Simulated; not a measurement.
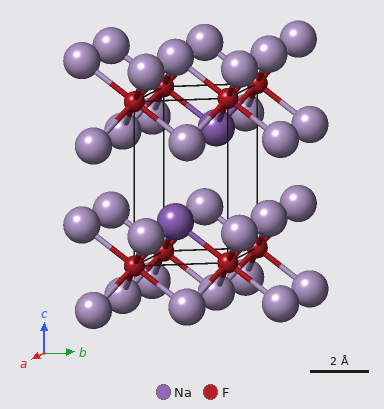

Ball-and-stick representation of a periodic structure, projected slightly off an axis. Lines trace the edges of the conventional unit cell. Atoms just outside the outline that bond to atoms inside are added, in fainter colours. Cell: a = 3.35 Å, b = 3.35 Å, c = 5.84 Å, α = 90.00°, β = 90.00°, γ = 120.00°.

The cell started as a structure type filled with these elements by a generator (whether the compound takes this form wasn't checked). Earlier steps of the study, as a rule a relaxation of our own, may have changed the cell and positions, so they can lie some per cent off the listed ones. The program was used for an electronic-structure calculation on it.

In words:

Answer. Chemical formula Na2F. Its lattice is primitive hexagonal, its space group P-3m1 (No. 164). There are 3 atoms in the cell: 2 Na, 1 F. The coordination shell of Na holds three F in a trigonal pyramidal arrangement at about 2.4 Å. F is surrounded by six Na in an octahedral arrangement at about 2.4 Å. The contacts within bonding distance build Na2F layers parallel to (001).

Calculation details: DFT PBE+D3(BJ), scalar-relativistic, plane waves, PAW; an energy cutoff of 420 eV, an 18×18×8 k-point grid, Gaussian smearing of 0.1 eV, no spin polarisation.

Is it conducting or gapped at this level?

Answer. No gap: in this calculation bands cross the Fermi level.

State the Bader charges by element.

Answer. Na +0.48 e; F -0.95 e.

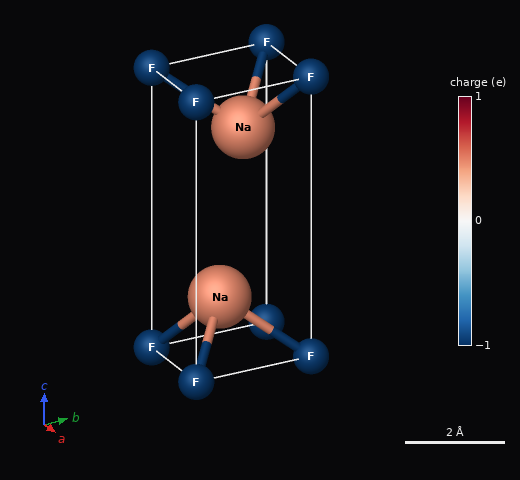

The atoms coloured by those charges. The run's cell of 3 atoms is drawn.

Does the calculation find this structure at rest?

Answer. Yes. All forces vanish to within 0.01 eV/Å. The pressure is 0.0 GPa, close to zero.

Run time: the PBE+D3(BJ) single point behind this (3 atoms in its input) took 1.7 min of wall time on one thread of Intel Xeon at 2.5 GHz (Skylake/Cascade Lake), with a peak memory of 0.6 GiB. The command was `dft run input.yaml --threads 1 --pin off --max-ram 2560MiB --backend cpu --events-out ev --progress --plain --runs-dir out`. The host was shared, so the time is rough. The program was a development build.
